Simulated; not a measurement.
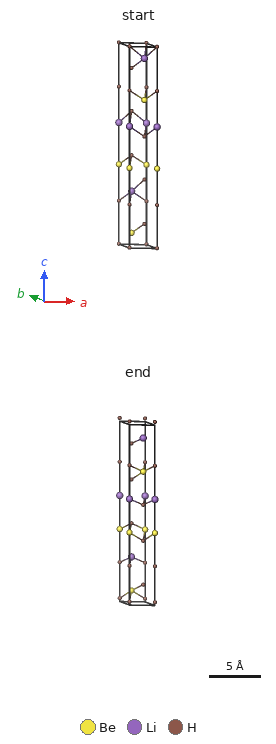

The structure of a crystal of LiBeH3 (built on the BiSbTe3-160 type type) before (top) and after (bottom) a relaxation, at one scale.

The picture is a ball-and-stick view of the conventional cell (3 times the calculation's cell), seen slightly off an axis. Lengths and directions refer to the drawn axes.

Theory: DFT, PBEsol, plane waves, PAW. (plane-wave cutoff 420 eV; k-point mesh 8 × 8 × 8; occupations fermi dirac; smearing width 0.03 eV; no spin polarisation; cell and atoms relaxed; force threshold 0.01 eV/Å; at most 120 steps)

What changed between the two?

The energy falls by 228 meV per atom in 7 accepted moves (11 points after the start). Largest force component: 1.3 eV/Å at the start, 0.0027 eV/Å at the end. Pressure: −13.54 GPa at the start and 0.00 GPa at the end. The line search rejected the trial steps at points 3, 7 of the run, counted from 0. The SCF was repeated twice at an unchanged geometry on a basis and grid sized afresh for the cell, which shifted the energy by 0.9 meV per atom at most. The largest move relative to the cell is that of an H atom, 0.30 Å along +c. Largest moves by element: H 0.30 Å, Li 0.28 Å, Be 0.09 Å. The drawn cell changes as follows: a = b 2.774 → 2.554 Å (−7.9 %), c 20.302 → 18.174 Å (−10.5 %); the volume changes by −24.1 %. Among the contacts that change: H–Li 1.947 → 1.622 Å, Be–H 2.032 → 1.733 Å, Be–H 1.918 → 1.642 Å, Li–Li 2.774 → 2.554 Å. Among the angles between lasting bonds that change: Li–H–Li 90.8° → 103.9°, H–Li–H 90.8° → 103.9°. The space group stays R3m (No. 160).

Run time: the PBEsol relaxation behind this (5 atoms in its input) took 16 s of wall time on 2 threads of Arm Neoverse V2, with a peak memory of 0.34 GiB. The command was `dft run input.yaml --threads 2 --pin off --max-ram 2211MiB --backend cpu --events-out ev --progress --plain --runs-dir out`. The host was shared, and the program was a development build.
